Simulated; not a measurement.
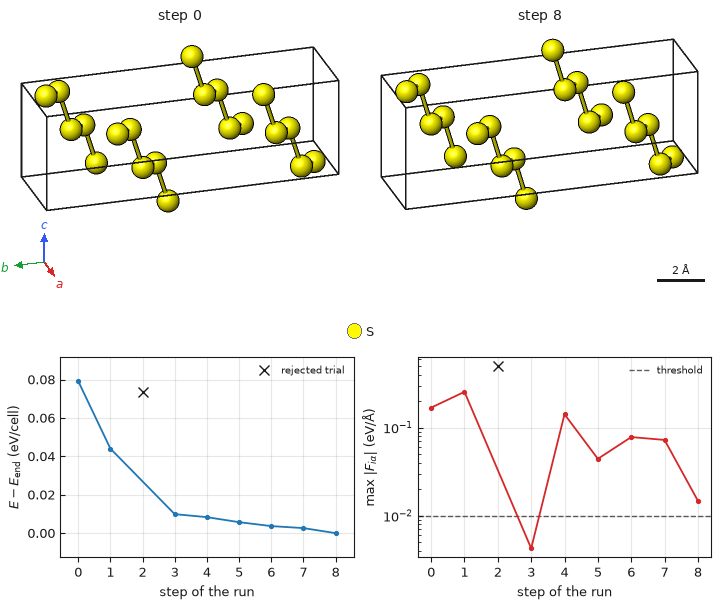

First and last geometry of a relaxation of crystalline S (built on the black phosphorus_64 type), with the history of the run. The picture is a ball-and-stick view of the conventional cell (2 times the calculation's cell), seen from a free direction. Lengths and directions refer to the drawn axes.

Case: black phosphorus type (Cmce, No. 64).

Method: DFT r2SCAN, scalar-relativistic, plane waves, PAW.

The input:
```yaml
crystal:
  lattice:
    - [1.840819708, -6.5210477536, 0.0]
    - [1.840819708, 6.5210477536, 0.0]
    - [0.0, 0.0, 4.3810377823]
  atoms:
    - { symbol: S, position: [0.1272064335, 0.8727935665, 0.8636556174] }
    - { symbol: S, position: [0.6272064335, 0.3727935665, 0.6363443826] }
    - { symbol: S, position: [0.8727935665, 0.1272064335, 0.1363443826] }
    - { symbol: S, position: [0.3727935665, 0.6272064335, 0.3636556174] }
basis:
  ecutwfc: 500
kpoints:
  mp_grid: { grid: [14, 14, 10] }
hamiltonian:
  xc: r2scan
scf:
  occupations: { method: gaussian, width: 0.1 }
output:
  forces: true
  stress: true
  eigenvalues: true
relax:
  adjacent_minimum: "off"
  f_tol: 0.01
  max_steps: 80
  cell: { stress_tol: 0.05 }
```

### Read the history and describe the run.

The run was cut off at its time limit before the relaxation converged, so the last structure is only a point on the way. Over 7 accepted moves (8 points after the start) the energy falls by 79.2 meV per cell of the calculation. The largest force component goes from 0.17 to 0.015 eV/Å. The pressure goes from −0.11 to 0.02 GPa. The line search rejected the trial step at point 2 of the run, counted from 0. The largest moves relative to the cell, 0.018 Å, are those of S1, S2, S3 and S4. S3 goes along [0 1 −1]. The drawn cell changes as follows: a 3.682 → 3.558 Å (−3.4 %), b 13.042 → 13.046 Å (0.0 %), c 4.381 → 4.748 Å (+8.4 %); the volume changes by +4.8 %. Among the contacts that change: S1–S2 2.093 → 2.087 Å. Among the angles between lasting bonds that change: S2–S1–S2 123.2° → 117.0°. The space group stays Cmce (No. 64).

```tsv
step	E − E(0), meV/atom	largest force component, eV/Å	pressure, GPa	volume, Å³/atom	note
0	0.00	0.1685	-0.11	26.295	
1	-8.79	0.2544	-0.27	26.133	
2	-1.43	0.5013	0.44	25.842	rejected
3	-17.33	0.0043	-0.17	26.142	
4	-17.72	0.1417	-0.02	26.235	
5	-18.37	0.0443	0.03	26.480	
6	-18.88	0.0781	0.15	26.929	
7	-19.14	0.0725	0.14	27.130	
8	-19.80	0.0148	0.02	27.552
```

Run time: the r2SCAN cell relaxation behind this (4 atoms in its input) was stopped at its time limit after 20 min of wall time on one thread (processor not recorded). The program was a development build.
